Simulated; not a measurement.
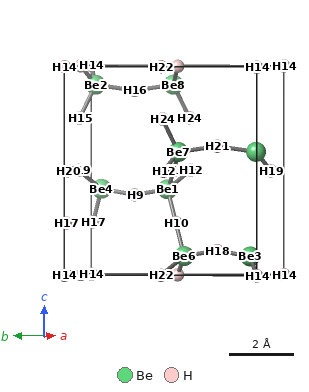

Crystalline BeH2 (a generated structure, set up in Pccn) (coarse preliminary run), before the relaxation. A ball-and-stick model of the cell of the calculation (origin shifted), seen from a free direction.

Method: DFT PBE, scalar-relativistic, plane waves, PAW.

Input file:
```yaml
crystal:
  lattice:
    - [3.63275703, 0.0, 0.0]
    - [0.0, 6.23964575, 0.0]
    - [0.0, 0.0, 6.57736523]
  atoms:
    - { symbol: Be, position: [0.14397041, 0.56295585, 0.15908056] }
    - { symbol: Be, position: [0.14397041, 0.93704415, 0.65908056] }
    - { symbol: Be, position: [0.64397041, 0.06295585, 0.84091944] }
    - { symbol: Be, position: [0.35602959, 0.93704415, 0.15908056] }
    - { symbol: Be, position: [0.85602959, 0.06295585, 0.34091944] }
    - { symbol: Be, position: [0.85602959, 0.43704415, 0.84091944] }
    - { symbol: Be, position: [0.64397041, 0.43704415, 0.34091944] }
    - { symbol: Be, position: [0.35602959, 0.56295585, 0.65908056] }
    - { symbol: H, position: [0.25, 0.75, 0.13153025] }
    - { symbol: H, position: [0.0, 0.5, 0.0] }
    - { symbol: H, position: [0.98937746, 0.50778758, 0.25056407] }
    - { symbol: H, position: [0.48937746, 0.49221242, 0.24943593] }
    - { symbol: H, position: [0.98937746, 0.99221242, 0.75056407] }
    - { symbol: H, position: [0.48937746, 0.00778758, 0.74943593] }
    - { symbol: H, position: [0.0, 0.0, 0.5] }
    - { symbol: H, position: [0.25, 0.75, 0.63153025] }
    - { symbol: H, position: [0.5, 0.0, 0.0] }
    - { symbol: H, position: [0.75, 0.25, 0.86846975] }
    - { symbol: H, position: [0.01062254, 0.00778758, 0.24943593] }
    - { symbol: H, position: [0.51062254, 0.99221242, 0.25056407] }
    - { symbol: H, position: [0.75, 0.25, 0.36846975] }
    - { symbol: H, position: [0.51062254, 0.50778758, 0.75056407] }
    - { symbol: H, position: [0.01062254, 0.49221242, 0.74943593] }
    - { symbol: H, position: [0.5, 0.5, 0.5] }
basis:
  ecutwfc: 420
kpoints:
  mp_grid: { grid: [6, 4, 4] }
hamiltonian:
  xc: pbe
scf:
  occupations: { method: gaussian, width: 0.1 }
  lower_state_search: "off"
output:
  forces: true
  stress: true
  eigenvalues: true
relax:
  adjacent_minimum: "off"
  f_tol: 0.04
  max_steps: 70
  cell: { stress_tol: 0.4 }
```

Command:
```bash
dft run input.yaml --threads 1 --pin off --max-ram 2560MiB --backend cpu --events-out ev --progress --plain --runs-dir out
```

Q: What does the optimiser find from here?

A: Over 7 accepted moves (9 points after the start) the energy falls by 1282 meV per atom. Largest force component: 13 eV/Å at the start, 0.0053 eV/Å at the end. The pressure goes from 63.45 to −0.05 GPa. The SCF was repeated twice at an unchanged geometry on a basis and grid sized afresh for the cell, which shifted the energy by 6.6 meV per atom at most. The largest moves relative to the cell, 0.71 Å, are those of 8 atoms (H11, H12, H13, H14 and others). H11 goes along [−3 2 2]. Largest moves by element: H 0.71 Å, Be 0.06 Å. The drawn cell changes as follows: a 3.633 → 4.046 Å (+11.4 %), b 6.240 → 6.977 Å (+11.8 %), c 6.577 → 7.391 Å (+12.4 %); the volume changes by +40.0 %. Among the contacts that change: Be1–H11 0.892 → 1.425 Å, Be1–H10 1.234 → 1.419 Å, Be1–H9 1.242 → 1.420 Å, Be1–H12 1.457 → 1.429 Å. Bond angles that change, for instance: Be1–H12–Be7 159.1° → 123.6°, H11–Be7–H24 127.9° → 102.2°, H12–Be7–H21 131.0° → 107.0°. The space group stays Pccn (No. 56). The run took 3 min on 1 thread of Arm Neoverse V1 (shared host), peak memory 0.54 GiB.

Final geometry:

```xyz
24
Lattice="4.0465 0.0000 0.0000 0.0000 6.9769 0.0000 0.0000 0.0000 7.3912" Properties=species:S:1:pos:R:3 pbc="T T T"
Be    0.5655    3.9105    1.2313
Be    0.5655    6.5548    4.9269
Be    2.5887    0.4221    6.1599
Be    1.4578    6.5548    1.2313
Be    3.4810    0.4221    2.4643
Be    3.4810    3.0664    6.1599
Be    2.5887    3.0664    2.4643
Be    1.4578    3.9105    4.9269
H     1.0116    5.2327    0.9709
H     0.0000    3.4884    0.0000
H     3.6628    3.9925    2.2909
H     1.6396    2.9843    1.4047
H     3.6628    6.4728    5.9865
H     1.6396    0.5041    5.1003
H     0.0000    6.9769    3.6956
H     1.0116    5.2327    4.6665
H     2.0232    6.9769    0.0000
H     3.0349    1.7442    6.4203
H     0.3837    0.5041    1.4047
H     2.4069    6.4728    2.2909
H     3.0349    1.7442    2.7247
H     2.4069    3.9925    5.9865
H     0.3837    2.9843    5.1003
H     2.0232    3.4884    3.6956
```

The end point in the same view:

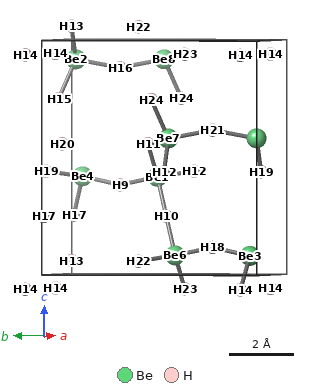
